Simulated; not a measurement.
## Geometry relaxation, with input and output: SnPbSe2

System: SnPbSe2 (Pm, 4 atoms in the cell).
Method: DFT PBE, scalar-relativistic, plane waves, PAW, no spin polarisation.

The structure was made by a generator, so it may or may not be a known phase.

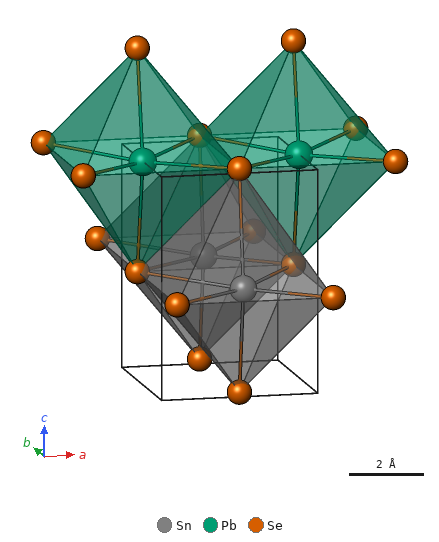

*The starting structure (polyhedral view of the cell of the calculation, seen slightly off an axis; polyhedra are completed across the faces of the cell).*

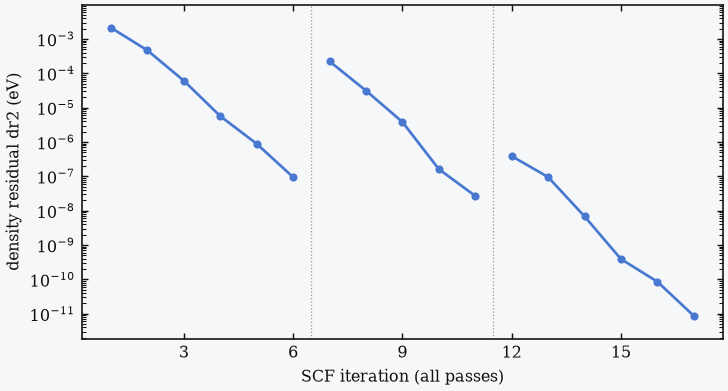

*Convergence of the self-consistent field: density residual dr2 against the SCF iteration. The dotted lines part the SCF passes of the relaxation: geometry steps, rejected trials and re-solves on a re-selected basis.*

The passes take 6, 5 and 6 iterations.

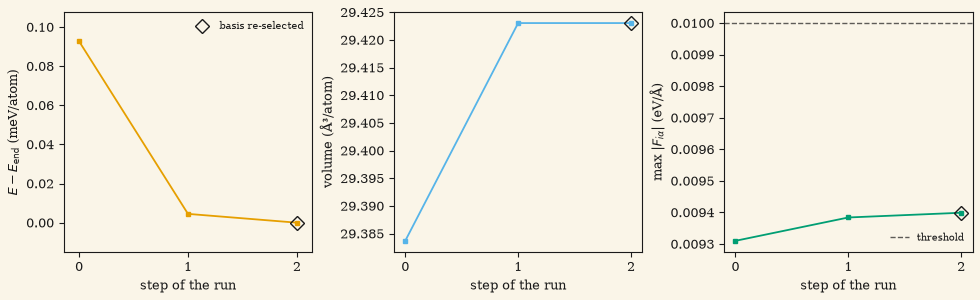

*Progress of the relaxation, step by step (the first geometry is step 0 here and step 1 in the log).*

Over 1 geometry step the energy falls by 0.1 meV per atom. Largest force component: 0.0093 eV/Å at the start, 0.0094 eV/Å at the end. Pressure: 0.05 GPa at the start and −0.03 GPa at the end. The largest move relative to the cell is that of Sn1, 0.008 Å. By element the largest moves are Sn 0.008 Å, Se 0.007 Å, Pb 0.005 Å. The volume changes by +0.1 %, with a 4.375 → 4.382 Å (+0.2 %), b 4.329 → 4.337 Å (+0.2 %), c 6.206 → 6.193 Å (−0.2 %). Among the contacts that change: Sn1–Se4 3.345 → 3.334 Å, Pb2–Se3 3.170 → 3.162 Å, Pb2–Se4 3.111 → 3.119 Å, Sn1–Se3 3.247 → 3.252 Å. The space group stays Pm (No. 6). A last SCF at the same geometry on a re-selected plane-wave basis shifts the energy by next to nothing (0.0 meV per atom). (Atoms are counted from 1 in the order of the input.)

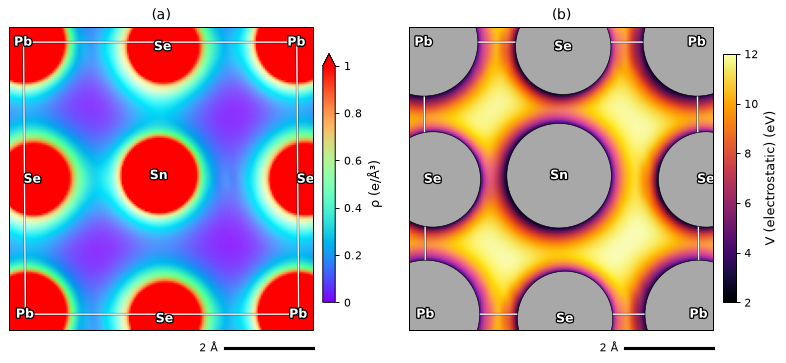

*(a) valence pseudo-density; (b) electrostatic potential energy of an electron on the (110) plane of the conventional cell. Grey discs, where drawn, cover atomic cores.*

The section cuts through Sn, Pb and Se sites. Sn–Se (2.86 Å): the density is about 0.29 e/Å³ at the midpoint. Pb–Se (3.04 Å): ρ at the midpoint is about 0.22 e/Å³. Sn–Se (2.93 Å): ρ at the midpoint is about 0.26 e/Å³. Pb–Se (3.12 Å): ρ is about 0.19 e/Å³ halfway. Pb–Se (3.16 Å): ρ at the midpoint is about 0.17 e/Å³. Away from the nuclei the density in this plane falls to 0.04 e/Å³ at its lowest. Outside the cores the potential energy rises away from the atoms and is highest about 2.0 Å from the nearest atoms; outside the discs it spans about 9 eV, and its zero is arbitrary. The plotted fields are those of the smooth pseudo-waves, so they aren't physical inside the PAW spheres.

These pictures come from the run below.

The input:
```yaml
crystal:
  lattice:
    - [4.3745022472, 0.0, 0.0]
    - [0.0, 4.329380159, 0.0]
    - [-0.0571522891, 0.0, 6.2060048038]
  atoms:
    - { symbol: Sn, position: [0.5236035725, 0.0, 0.4826706688] }
    - { symbol: Pb, position: [0.0068731751, 0.5, 0.9930546865] }
    - { symbol: Se, position: [0.9715247305, 0.5, 0.5030670745] }
    - { symbol: Se, position: [0.4979985218, 0.0, 0.0212075702] }
basis:
  ecutwfc: 420
kpoints:
  mp_grid: { grid: [8, 8, 6] }
hamiltonian:
  xc: pbe
scf:
  occupations: { method: gaussian, width: 0.01 }
output:
  forces: true
  stress: true
  eigenvalues: true
  write_density: true
  write_potential: true
  elf: true
  volumetric_format: npy
relax:
  adjacent_minimum: "off"
  f_tol: 0.01
  max_steps: 80
  cell: { stress_tol: 0.05 }
```

Command:
```bash
dft run input.yaml --threads 1 --pin off --max-ram 3072MiB --backend cpu --events-out ev --progress --plain --runs-dir out
```

Log:
```
Engine: dft, x86_64-unknown-linux-gnu
Pseudopotentials: kind: paw
Pseudopotential: Sn, paw, valence charge 14, recommended cutoff 420 eV (normal), Sn.paw
Pseudopotential: Pb, paw, valence charge 14, recommended cutoff 420 eV (normal), Pb.paw
Pseudopotential: Se, paw, valence charge 16, recommended cutoff 420 eV (normal), Se.paw
Functional definition: PBE
  parameter kappa = 0.804
  parameter beta = 0.06672455060314922
  exchange = pbe_x(kappa = kappa, mu = beta*pi^2/3)
  correlation = pbe_c(beta = beta)
Crystal: 4 atoms, lattice volume = 117.535 Å³
Basis set: ecut = 420 eV, 2307 PW (Γ), exchange–correlation on 60×60×90 points (8 copies of the dense FFT grid, shifted against one another)
Bands: 36, of which v1, the nominal top of the filled ones, is band 30 counted from 1 (29 counted from 0)
Symmetry: 2 space group operations
Space group: Pm (ITA 6), of the structure as read, at distance tolerance 4.9e-5 Å
k-points: 130 of 384 (time reversal used)
Non-local potential: Sn, projectors of the file, l = 0: 2, l = 1: 2, l = 2: 2, l = 3: 2
Non-local potential: Pb, projectors of the file, l = 0: 2, l = 1: 2, l = 2: 2, l = 3: 2
Non-local potential: Se, projectors of the file, l = 0: 2, l = 1: 2, l = 2: 3, l = 3: 1
PAW form: soft (Blöchl's): semilocal exchange-correlation on the pseudo side does not see the compensation charge
PAW one-centre angular grid: Sn, 590 points (default); XC on 64 Gauss nodes
PAW one-centre angular grid: Pb, 590 points (default); XC on 64 Gauss nodes
PAW one-centre angular grid: Se, 590 points (default); XC on 64 Gauss nodes
Initial density: superposition of atomic densities (neutral atoms: chi_scale 0, normalization atom), corrected by the library's trained network
Initial wavefunctions: pseudopotential atomic-orbital guess
Functional: x = pbe(κ = 0.804, μ = 0.2195149727645171), c = pbe(β = 0.06672455060314922)
SCF iter   1: F=—  HF=-28870.775452 eV  |F-HF|=—  |Δ(HF+E_count)|=         —  Δρ=8.84e-4  dr2=2.13e-3  ethr=1.77e-3  ⟨swp⟩=8.1  Hψ=19971  notcnv=0
preconditioner: auto → Resta (q_TF=auto, 2.439 Å⁻¹)  ε∞=3.0  [insulator: Δε(μ)=0.190 eV  Ē_g=15.428 eV  σ=0.010 eV  W_gap=1.00  n_scr=28 (ndim 8)  ℏωp=21.7 eV  f_vac=0.025  D(μ)=0.00/eV (n_scr^D=0)  ε∞_Penn≈3.0]
SCF iter   2: F=—  HF=-28870.773434 eV  |F-HF|=—  |Δ(HF+E_count)|=   2.02e-3  Δρ=5.44e-4  dr2=4.67e-4  ethr=3.54e-6  ⟨swp⟩=2.8  Hψ=10466  notcnv=0  defer=208
SCF iter   3: F=—  HF=-28870.773431 eV  |F-HF|=—  |Δ(HF+E_count)|=   2.97e-6  Δρ=1.80e-4  dr2=6.11e-5  ethr=7.78e-7  ⟨swp⟩=2.0  Hψ=8914  notcnv=0  defer=208
SCF iter   4: F=—  HF=-28870.773391 eV  |F-HF|=—  |Δ(HF+E_count)|=   3.92e-5  Δρ=6.64e-5  dr2=5.69e-6  ethr=1.02e-7  ⟨swp⟩=2.0  Hψ=5764  notcnv=0  defer=208
SCF iter   5: F=—  HF=-28870.773393 eV  |F-HF|=—  |Δ(HF+E_count)|=   1.95e-6  Δρ=2.15e-5  dr2=8.91e-7  ethr=9.48e-9  ⟨swp⟩=2.2  Hψ=7862  notcnv=0  defer=208
SCF iter   6: F=-28870.773394 eV  HF=-28870.773394 eV  |F-HF|=1.28e-7  |Δ(HF+E_count)|=   4.31e-7  Δρ=8.17e-6  dr2=9.52e-8  ethr=1.67e-10  ⟨swp⟩=11.0  Hψ=36322  notcnv=0
SCF 1 converged in 6 iterations: F = -28870.773394 eV  dr2 = 9.52e-8
  greatest PAW one-centre occupation: 1.000 electrons in one spin orbital (limit 2), on the Se atom at site 2 (counted from 0), in its partial waves of l = 2
relax step   1: F+E_penalty+E_count = -28870.77339400 eV  Δ(F+E_penalty+E_count) = +0.000e0 eV  max|allowed force component| = 9.310e-3 eV/Å  Δτ_max = 0.0000 Å  P = +0.051 GPa  Ω = 117.535 Å³  (6 SCF iters, dr2 threshold 1.00e-7 eV, accepted)
Crystal: 4 atoms, lattice volume = 117.692 Å³
Basis set: ecut = 420 eV, 2317 PW (Γ), exchange–correlation on 60×60×90 points (8 copies of the dense FFT grid, shifted against one another)
Initial density: handed on by an earlier stage of this run
Initial wavefunctions: those handed on with the density
iter 1 solved again at ethr=3.61e-7 eV; its pass at ethr=3.10e-3 eV (dr2=2.17e-4 eV) is discarded
SCF iter   1: F=—  HF=-28870.773862 eV  |F-HF|=—  |Δ(HF+E_count)|=         —  Δρ=3.90e-4  dr2=2.24e-4  ethr=3.61e-7  ⟨swp⟩=3.0  Hψ=24187  notcnv=0
preconditioner: auto → Resta (q_TF=auto, 2.439 Å⁻¹)  ε∞=3.0  [insulator: Δε(μ)=0.191 eV  Ē_g=15.420 eV  σ=0.010 eV  W_gap=1.00  n_scr=28 (ndim 8)  ℏωp=21.6 eV  f_vac=0.026  D(μ)=0.00/eV (n_scr^D=0)  ε∞_Penn≈3.0]
SCF iter   2: F=—  HF=-28870.773803 eV  |F-HF|=—  |Δ(HF+E_count)|=   5.86e-5  Δρ=1.62e-4  dr2=3.14e-5  ethr=3.61e-7  ⟨swp⟩=2.0  Hψ=7797  notcnv=0
SCF iter   3: F=—  HF=-28870.773747 eV  |F-HF|=—  |Δ(HF+E_count)|=   5.60e-5  Δρ=5.22e-5  dr2=3.85e-6  ethr=5.24e-8  ⟨swp⟩=2.3  Hψ=6296  notcnv=0
SCF iter   4: F=—  HF=-28870.773747 eV  |F-HF|=—  |Δ(HF+E_count)|=   6.06e-9  Δρ=1.01e-5  dr2=1.63e-7  ethr=6.42e-9  ⟨swp⟩=2.7  Hψ=7969  notcnv=0
SCF iter   5: F=-28870.773747 eV  HF=-28870.773747 eV  |F-HF|=1.69e-8  |Δ(HF+E_count)|=   1.30e-8  Δρ=4.18e-6  dr2=2.71e-8  ethr=1.43e-10  ⟨swp⟩=9.1  Hψ=34298  notcnv=0
SCF 2 converged in 5 iterations: F = -28870.773747 eV  dr2 = 2.71e-8
  Residual-converged pass: ⟨swp⟩=1.0  Hψ=5200  notcnv=0  max |occ|·‖R‖ = 7.1e-9 eV (tolerance 1.0e-8 eV)  dr2=2.71e-8  dr2_onsite=2.26e-8  max |Δocc| = 3.1e-50
relax step   2: F+E_penalty+E_count = -28870.77374741 eV  Δ(F+E_penalty+E_count) = -3.534e-4 eV  max|allowed force component| = 9.384e-3 eV/Å  Δτ_max = 0.0080 Å  P = -0.029 GPa  Ω = 117.692 Å³  energy of the carried Pulay correction = -1.781e-5 eV  (5 SCF iters, dr2 threshold 8.60e-8 eV, accepted)
Initial wavefunctions: pseudopotential atomic-orbital guess (no wavefunctions were taken with the density)
iter 1 solved again at ethr=1.14e-7 eV; its pass at ethr=3.10e-3 eV (dr2=6.84e-5 eV) is discarded
SCF iter   1: F=—  HF=-28870.773458 eV  |F-HF|=—  |Δ(HF+E_count)|=         —  Δρ=1.20e-4  dr2=3.90e-7  ethr=1.14e-7  ⟨swp⟩=3.3  Hψ=33740  notcnv=0
preconditioner: auto → Resta (q_TF=auto, 2.439 Å⁻¹)  ε∞=3.0  [insulator: Δε(μ)=0.191 eV  Ē_g=15.421 eV  σ=0.010 eV  W_gap=1.00  n_scr=28 (ndim 8)  ℏωp=21.6 eV  f_vac=0.026  D(μ)=0.00/eV (n_scr^D=0)  ε∞_Penn≈3.0]
SCF iter   2: F=—  HF=-28870.773675 eV  |F-HF|=—  |Δ(HF+E_count)|=   2.18e-4  Δρ=6.06e-5  dr2=9.59e-8  ethr=6.50e-10  ⟨swp⟩=2.0  Hψ=7715  notcnv=0
SCF iter   3: F=—  HF=-28870.773764 eV  |F-HF|=—  |Δ(HF+E_count)|=   8.86e-5  Δρ=6.99e-6  dr2=6.89e-9  ethr=1.60e-10  ⟨swp⟩=2.0  Hψ=8180  notcnv=0
SCF iter   4: F=—  HF=-28870.773765 eV  |F-HF|=—  |Δ(HF+E_count)|=   1.12e-6  Δρ=5.22e-7  dr2=3.93e-10  ethr=1.15e-11  ⟨swp⟩=2.0  Hψ=8573  notcnv=0
SCF iter   5: F=—  HF=-28870.773765 eV  |F-HF|=—  |Δ(HF+E_count)|=   1.74e-9  Δρ=2.18e-7  dr2=8.62e-11  ethr=1.00e-12  ⟨swp⟩=6.9  Hψ=22126  notcnv=0
SCF iter   6: F=-28870.773765 eV  HF=-28870.773765 eV  |F-HF|=1.46e-11  |Δ(HF+E_count)|=  1.82e-10  Δρ=6.54e-8  dr2=8.73e-12  ethr=1.00e-12  ⟨swp⟩=6.2  Hψ=21694  notcnv=0
SCF 3 converged in 6 iterations: F = -28870.773765 eV  dr2 = 8.73e-12
relax step   3: F+E_penalty+E_count = -28870.77376518 eV  Δ(F+E_penalty+E_count) = -1.777e-5 eV  max|allowed force component| = 9.399e-3 eV/Å  Δτ_max = 0.0000 Å  P = -0.029 GPa  Ω = 117.692 Å³  stress off target by 3.98e-2 GPa  SCF on the basis re-selected at this cell (its energy is not comparable with the rows above)  (6 SCF iters)
basis re-selected at this cell: Δ(F+E_penalty+E_count) = -1.777e-5 eV, ΔP = -0.000 GPa vs the last step (what re-selecting the basis moved, of the pressure what is left beyond the Pulay correction that the steps carried, after the strain that the cell walked since its last selection, with what the two solves' SCF thresholds leave and, on support functions, any second-order correction that the steps lacked; it is no measure of the basis error at this ecutwfc). This SCF's stress stands 3.98e-2 GPa from its target on what of the cell is left free (relax.cell.stress_tol is 5.00e-2 GPa) and its largest allowed force component is 9.40e-3 eV/Å (relax.f_tol is 1.00e-2 eV/Å): within both
SCF converged after 6 iterations
Free energy (F): -28870.773765 eV
Harris-Foulkes:  -28870.773765 eV  (|F-HF|=1.46e-11)
Internal energy: -28870.773765 eV  (E = F + TS)
E sigma→0 (E₀):  -28870.773765 eV
Fermi energy:    8.618450 eV
--- Per-component energies (eV) ---
  E_band       = -939.452861
  E_kinetic    = 707.618355
  E_local      = -7054.382206  (includes V_loc(G=0)·N_el)
  E_nonlocal   = -874.515872
  E_hartree    = 3474.722345
  E_xc         = -812.473398
  E_vxc        = -425.078755  (∫ρ·V_xc dr)
  E_paw        = -18358.689862  (= ΣΔE_a)
  E_vpaw       = -242.538037  (= ΣTr[D̂ρ^β])
  E_aug_tail   = -0.001145  (compensation charges beyond the density's cutoff)
  E_ewald      = -5953.051982
  E_smearing   = -0.000000  (= −TS)
  E_closure    = 0.000000  (closes the sum)
  Σ components = -28870.773765   (vs F -28870.773765, Δ=0.00e0)
--- Forces (eV/Å), atoms counted from 1 ---
  atom   1  Sn     0.00272997    -0.00000000    -0.00167414
  atom   2  Pb     0.00654684    -0.00000000     0.00798356
  atom   3  Se    -0.00428627     0.00000000     0.00308934
  atom   4  Se    -0.00499066     0.00000000    -0.00939897
  max |Σ_I F_I| component: 2.11e-7 eV/Å
--- Stress (GPa, compression-positive) ---
       -0.035151      -0.000000       0.003460
       -0.000000      -0.039811      -0.000000
        0.003460      -0.000000      -0.012348
  P = ⅓ Tr σ = -0.0291 GPa (-0.291 kbar)
--- Band table (eV; the first three rows and the last of 130) ---
  k-point 0: bands = ["-39.0226", "-39.0222", "-39.0149", "-39.0139", "-39.0100", "-39.0095", "-39.0089", "-39.0072", "-38.9997", "-38.9976", "-13.0983", "-13.0919", "-13.0876", "-13.0785", "-13.0783", "-8.6941", "-8.6539", "-8.6319", "-8.6247", "-8.6238", "-5.1357", "-3.9555", "1.1268", "2.8734", "3.6243", "5.1255", "5.1319", "6.4178", "6.4297", "6.4628", "11.5419", "12.4761", "12.5679", "12.6942", "13.6040", "13.6527"]
  k-point 1: bands = ["-39.0226", "-39.0222", "-39.0149", "-39.0139", "-39.0100", "-39.0095", "-39.0089", "-39.0072", "-38.9997", "-38.9976", "-13.0980", "-13.0918", "-13.0876", "-13.0785", "-13.0783", "-8.6908", "-8.6539", "-8.6319", "-8.6248", "-8.6239", "-5.0749", "-4.0505", "1.0149", "2.6498", "4.1078", "5.1982", "5.2153", "6.3240", "6.3293", "6.8386", "11.5153", "11.6035", "12.5305", "12.6139", "13.3781", "13.4749"]
  k-point 2: bands = ["-39.0226", "-39.0222", "-39.0149", "-39.0139", "-39.0100", "-39.0095", "-39.0089", "-39.0072", "-38.9997", "-38.9976", "-13.0974", "-13.0916", "-13.0876", "-13.0785", "-13.0783", "-8.6843", "-8.6538", "-8.6319", "-8.6250", "-8.6242", "-4.9023", "-4.2912", "0.8712", "2.2917", "5.1285", "5.4010", "5.5349", "6.0658", "6.0716", "7.4533", "10.1587", "11.7224", "12.0147", "12.5539", "12.6584", "13.1703"]
  k-point 129: bands = ["-39.0226", "-39.0221", "-39.0149", "-39.0139", "-39.0100", "-39.0095", "-39.0089", "-39.0073", "-38.9997", "-38.9975", "-13.1030", "-13.0877", "-13.0826", "-13.0818", "-13.0748", "-8.7197", "-8.6392", "-8.6342", "-8.6322", "-8.6049", "-3.9719", "-3.9016", "0.2772", "1.6553", "4.0409", "4.0568", "4.2802", "4.3051", "7.4062", "7.4975", "10.0986", "10.1078", "12.8682", "12.9020", "13.1651", "13.1888"]
--- Relaxed structure (2 steps of the walk, 2 accepted, 1 SCFs on fresh bases) ---
  F+E_penalty+E_count = -28870.77376518 eV   max|allowed force component| = 9.399e-3 eV/Å   (the final SCF, on the basis selected at the relaxed cell)
  cell:  # Å, volume = 117.6922 Å³
    - [4.382206428719434, 4.028026528850265e-20, -0.00036281237548733665]
    - [3.986478266205514e-20, 4.337040099056159, 2.0062540742335328e-19]
    - [-0.057767656701274664, 2.8706277411709573e-19, 6.192438934137847]
  atoms:
    - { symbol: Sn, position: [0.5242620950199438, -1.9286052190956242e-19, 0.4838825128168041] }
    - { symbol: Pb, position: [0.006450135947194347, 0.49999999999999994, 0.9922872070704265] }
    - { symbol: Se, position: [0.9721657529002257, 0.49999999999999994, 0.5020785040049143] }
    - { symbol: Se, position: [0.49712201603263584, -8.660837035113947e-20, 0.021751776107855027] }
```

Trajectory as extended XYZ (Å, eV, eV/Å), 3 frames, from step=1 to step=3:
```
4
Lattice="4.3745 0.0000 0.0000 0.0000 4.3294 0.0000 -0.0572 0.0000 6.2060" Properties=species:S:1:pos:R:3:forces:R:3 step=1 energy=-28870.77339 pressure_GPa=0.05
Sn    2.2629    0.0000    2.9955   -0.0031   0.0000   0.0093
Pb   -0.0267    2.1647    6.1629    0.0029   0.0000  -0.0044
Se    4.2212    2.1647    3.1220    0.0069   0.0000  -0.0082
Se    2.1773    0.0000    0.1316   -0.0066   0.0000   0.0032
4
Lattice="4.3822 0.0000 -0.0004 0.0000 4.3370 0.0000 -0.0578 0.0000 6.1924" Properties=species:S:1:pos:R:3:forces:R:3 step=2 energy=-28870.77375 pressure_GPa=-0.03
Sn    2.2695    0.0000    2.9962    0.0027   0.0000  -0.0017
Pb   -0.0291    2.1685    6.1447    0.0066   0.0000   0.0080
Se    4.2312    2.1685    3.1087   -0.0043   0.0000   0.0031
Se    2.1772    0.0000    0.1345   -0.0050   0.0000  -0.0094
4
Lattice="4.3822 0.0000 -0.0004 0.0000 4.3370 0.0000 -0.0578 0.0000 6.1924" Properties=species:S:1:pos:R:3:forces:R:3 step=3 energy=-28870.77377 pressure_GPa=-0.03
Sn    2.2695    0.0000    2.9962    0.0027   0.0000  -0.0017
Pb   -0.0291    2.1685    6.1447    0.0065   0.0000   0.0080
Se    4.2312    2.1685    3.1087   -0.0043   0.0000   0.0031
Se    2.1772    0.0000    0.1345   -0.0050   0.0000  -0.0094
```

Summary:

| quantity | value |
| --- | --- |
| outcome | converged |
| space group (tolerance 0.01 Å) | Pm (6) |
| electrons treated | 60 |
| free energy | −28870.7738 eV |
| Fermi energy | 8.618 eV |
| gap on the k-point mesh | 0.19 eV |
| pressure | −0.03 GPa |
| final volume | 117.69 Å³ |
| largest force (length of the vector) at the end | 0.011 eV/Å |
| final cell | a = 4.382 Å, b = 4.337 Å, c = 6.193 Å, α = 90.00°, β = 90.54°, γ = 90.00° |
| hardware | 1 thread of Intel Xeon (Granite Rapids), 176 GiB of memory available, shared host |
| wall time | 81 s |
| peak memory | 0.7 GiB |

Spin–orbit coupling is left out, which matters for Pb.
